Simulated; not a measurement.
## Electronic structure of MgZnO₂ in real space

```cif
data_structure
_symmetry_space_group_name_H-M 'P 1'
_symmetry_Int_Tables_number 1
_cell_length_a 2.9993
_cell_length_b 2.9993
_cell_length_c 4.3602
_cell_angle_alpha 90.000
_cell_angle_beta 90.000
_cell_angle_gamma 90.000
_cell_volume 39.22
loop_
_atom_site_label
_atom_site_type_symbol
_atom_site_fract_x
_atom_site_fract_y
_atom_site_fract_z
_atom_site_occupancy
Mg1 Mg 0.00000 0.00000 0.00000 1
O1 O 0.00000 0.00000 0.50000 1
Zn1 Zn 0.50000 0.50000 0.50000 1
O2 O 0.50000 0.50000 0.00000 1
```

Space group P4/mmm; started from the ordered alloy on rocksalt lattice prototype, which need not be the ambient phase; changed on purpose from its base cell (uniaxial z strain +3.0%); computed pressure about −4 GPa in this cell.

Level of theory: DFT, HSE06, plane waves, PAW.

In a PAW calculation such maps are meaningful between the atoms, not at the nuclei.

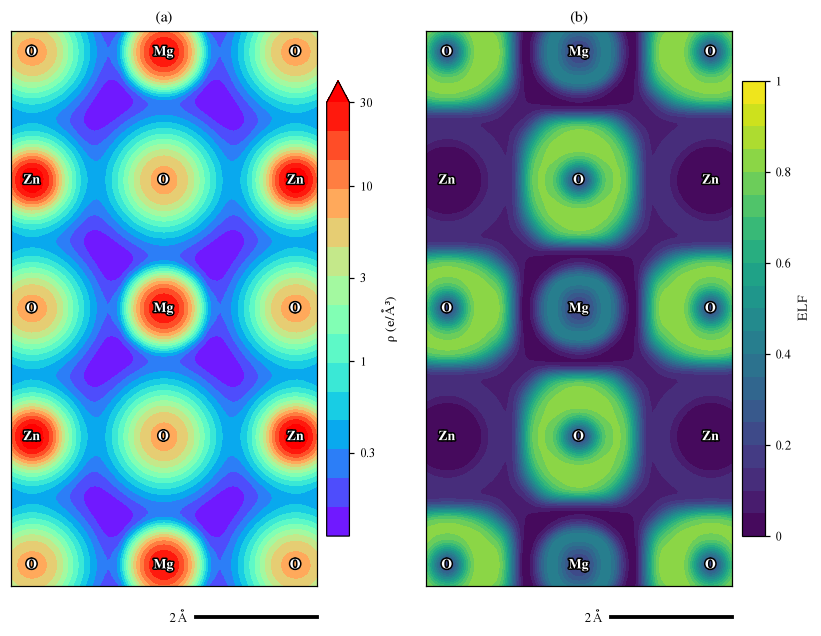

Figure 1. (a) valence pseudo-density; (b) electron localisation function on the (110) plane of the conventional cell.

What do the fields say about this system?

Answer. The plane passes through Mg, O and Zn nuclei. Mg–O (2.12 Å): ρ is about 0.33 e/Å³ halfway; the ELF peaks at about 0.85 in the valence shell of O, 0.6 Å from its nucleus, and is about 0.35 at the midpoint; a closed-shell, largely ionic contact. Zn–O (2.12 Å): the density is about 0.42 e/Å³ at the midpoint; the ELF peaks at about 0.80 in the valence shell of O, 0.6 Å from its nucleus, and is about 0.15 at the midpoint: no localised pair shows between them. Mg–O (2.18 Å): ρ at the midpoint is about 0.29 e/Å³; the ELF peaks at about 0.85 in the valence shell of O, 0.6 Å from its nucleus, and is about 0.35 at the midpoint: a largely ionic contact. Zn–O (2.18 Å): ρ at the midpoint is about 0.38 e/Å³; the ELF peaks at about 0.80 in the valence shell of O, 0.6 Å from its nucleus, and is about 0.15 at the midpoint; no shared electron pair shows on this line. Between the atoms the lowest density in this plane is 0.1 e/Å³.

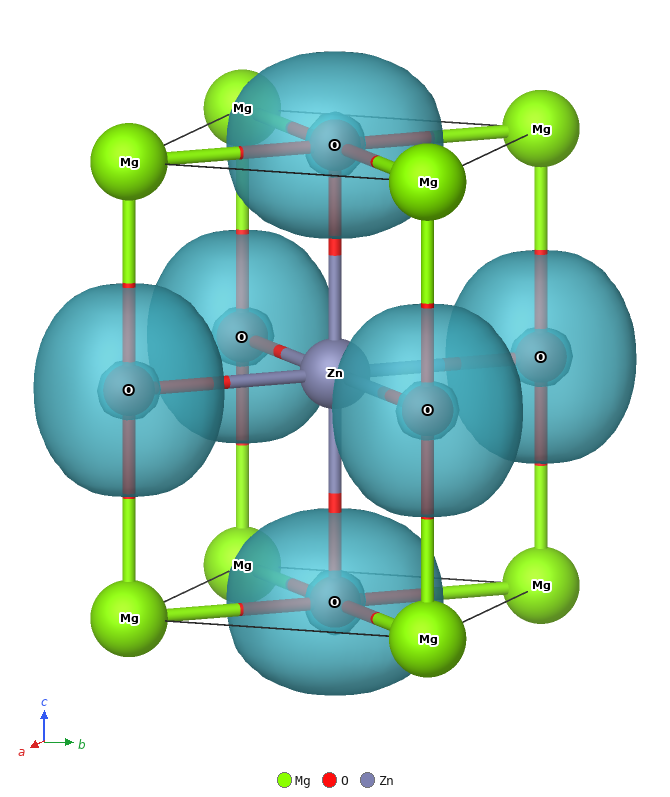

Figure 2. Isosurface of the electron localisation function at 0.6 (cyan), seen slightly off an axis. Core shells and regions of very low density are left out. Sticks mark near contacts.

Where are the electrons localised?

Answer. The ELF exceeds this value in two regions wrapped around O (the valence shell of each), counted in one cell of 4 atoms. Regions shared between cells count once.

Does the calculation make it a metal, or give it a gap?

Answer. It is gapped, with a Kohn–Sham gap of 3.4 eV on the k-point mesh, an upper bound to the gap of this method.

Time and hardware: the HSE06 single point behind this (4 atoms in its input) took 37 s on 4 threads (processor not recorded). The command was `dft run input.yaml --threads 4 --pin off --max-ram 3686MiB --backend cpu --events-out ev --progress --plain --runs-dir out`. The program was a development build.
